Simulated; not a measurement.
YbN: several calculations on one system

### Relaxation

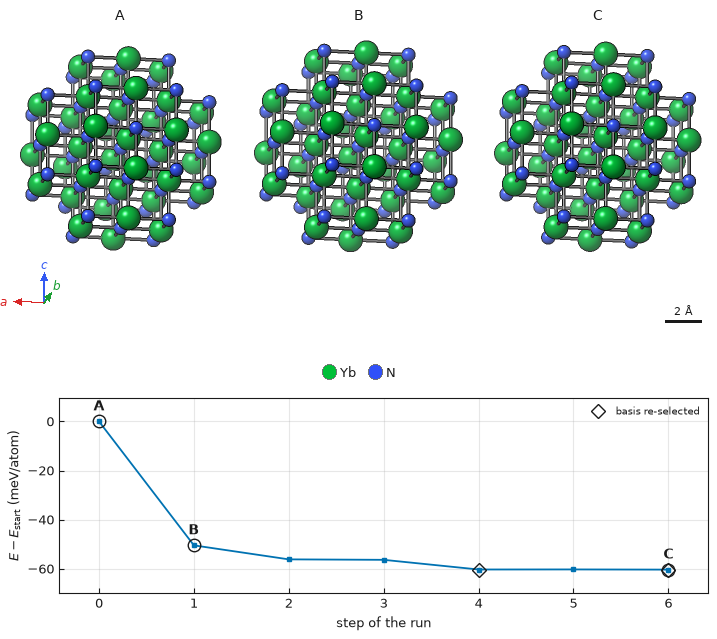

Frames of a relaxation of a crystal of YbN (a generated structure, set up in Fm-3m), marked on the history of the run. The picture is a ball-and-stick view of the conventional cell (4 times the calculation's cell), seen from a free direction. Lengths and directions refer to the drawn axes.

Case: cell and atoms relaxed from a first guess.

The calculation used DFT, PBE, PAW with the program's default frozen-core files, scalar-relativistic.

The input:
```yaml
crystal:
  lattice:
    - [0.0, 2.3252267767, 2.3252267767]
    - [2.3252267767, 0.0, 2.3252267767]
    - [2.3252267767, 2.3252267767, 0.0]
  atoms:
    - { symbol: Yb, position: [0.0, 0.0, 0.0] }
    - { symbol: "N", position: [0.5, 0.5, 0.5] }
kpoints:
  mp_grid: { grid: [14, 14, 14] }
scf:
  occupations: { method: fermi_dirac, width: 0.08 }
hamiltonian:
  xc: pbe
  pseudopotentials: { kind: paw }
output:
  forces: true
  stress: true
relax:
  f_tol: 0.005
  max_steps: 80
  cell: {}
```

Run as
```bash
dft run input.yaml --threads 1 --pin off --max-ram 2048MiB --backend cpu --events-out ev --progress --plain --runs-dir out
```

### What happens along the run?

No atom moves by more than 0.005 Å relative to the cell. The volume changes by +10.0 %, with a = b = c 4.650 → 4.801 Å (+3.2 %). Some distances before and after: Yb1–Yb1 3.288 → 3.395 Å, Yb1–N2 2.325 → 2.400 Å. The space group stays Fm-3m (No. 225). Over 4 accepted moves (6 points after the start) the energy falls by 60.3 meV per atom. All forces vanish by symmetry, so only the cell relaxes. Pressure: 16.67 GPa at the start and 0.01 GPa at the end. The SCF was repeated twice at an unchanged geometry on a basis and grid sized afresh for the cell, which shifted the energy by 3.9 meV per atom at most. Cost: 18 s on 1 thread of Arm Neoverse V2, with other jobs on the host, peak memory 0.35 GiB. Energy changes below include the shifts from bases selected anew. From step 0 to 1: volume +12.9 %, energy −50.5 meV per atom. From step 1 to 6: volume −2.5 %, energy −9.9 meV per atom.

```tsv
step	E − E(0), meV/atom	pressure, GPa	volume, Å³/atom	note
0	0.00	16.67	12.572	
1	-50.46	-4.02	14.193	
2	-56.16	-0.55	13.846	
3	-56.35	-0.02	13.796	
4	-60.29	0.39	13.796	same geometry, new basis
5	-60.26	0.01	13.832	
6	-60.34	0.01	13.832	same geometry, new basis
```

### A change

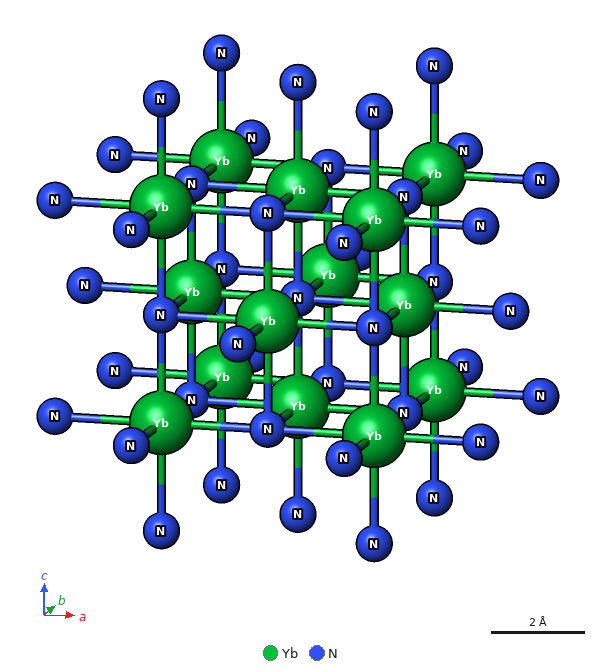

This is a crystal of YbN (a generated structure, set up in Fm-3m). A ball-and-stick model of the conventional cell (4 times the calculation's cell), seen slightly off an axis. Lengths and directions refer to the drawn axes.

Computed with DFT, PBE, PAW with the program's default frozen-core files, scalar-relativistic. Settings: plane-wave cutoff 420 eV; k-point mesh 14 × 14 × 14; occupations fermi dirac; smearing width 0.08 eV; no spin polarisation.

Now this is done to it. The cell is strained by +1.5 % along [1 1 0], −1.5 % along [1 −1 0], none along the third axis (volume 0.0 %), the atoms keeping their fractional coordinates. No relaxation follows.

Q: What does the calculation give for the changed structure?

A: The energy rises by 4.2 meV per atom. Pressure: 0.0 GPa before, 0.0 GPa after. The principal stresses (compression positive) are 3.3 GPa along [1 −1 0], −3.2 GPa along [1 1 0], none along the third axis. All forces vanish by symmetry. The space group (tolerance 0.01 Å) goes from Fm-3m (No. 225) to Immm (No. 71).

The changed structure in the same view:

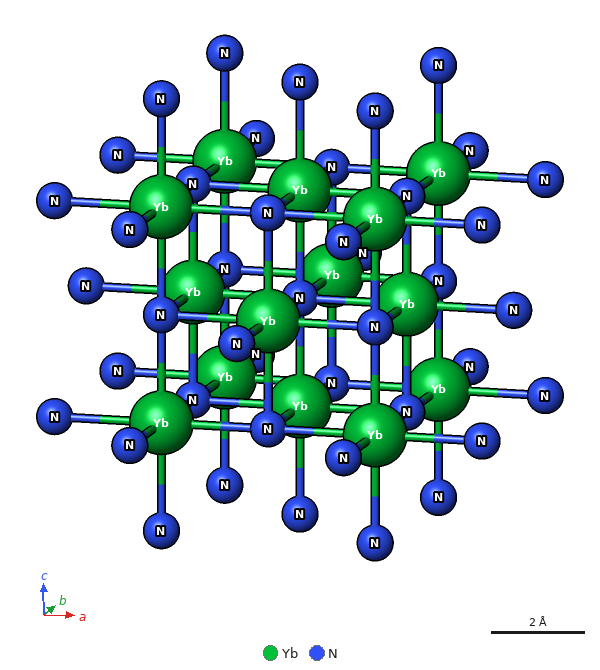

### Distortion

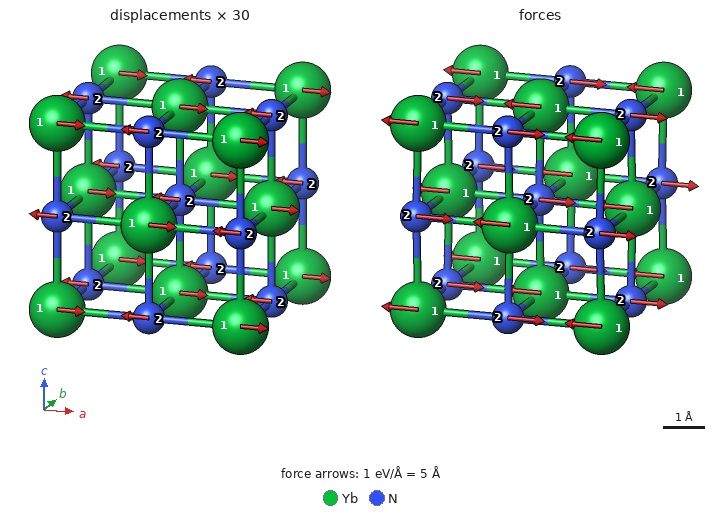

Left: crystalline YbN (a generated structure, set up in Fm-3m), with red arrows for the displacements applied to it. Right: the displaced structure with the computed forces. A ball-and-stick model of the conventional cell (4 times the calculation's cell), seen slightly off an axis. Lengths and directions refer to the drawn axes.

These are results of DFT, PBE, PAW with the program's default frozen-core files, scalar-relativistic, not measurements. Set-up: plane-wave cutoff 420 eV; k-point mesh 14 × 14 × 14; occupations fermi dirac; smearing width 0.08 eV; no spin polarisation.

> How do the forces relate to the distortion?

Atoms are displaced by 0.02 Å: N2 0.02 Å along −a, Yb1 0.02 Å along +a. No relaxation follows. It costs 2.5 meV per atom. Pressure: 0.0 GPa before, 0.1 GPa after. The principal stresses (compression positive) are 0.4 GPa along a and none across it. The largest forces, 0.2 eV/Å, act on Yb1 and N2; on N2 it points along +a. Some distances before and after: N–Yb 2.400 → 2.350 to 2.450 Å. The space group (tolerance 0.01 Å) goes from Fm-3m (No. 225) to I4mm (No. 107). The forces point mostly back against the displacements (cosine −1.00).
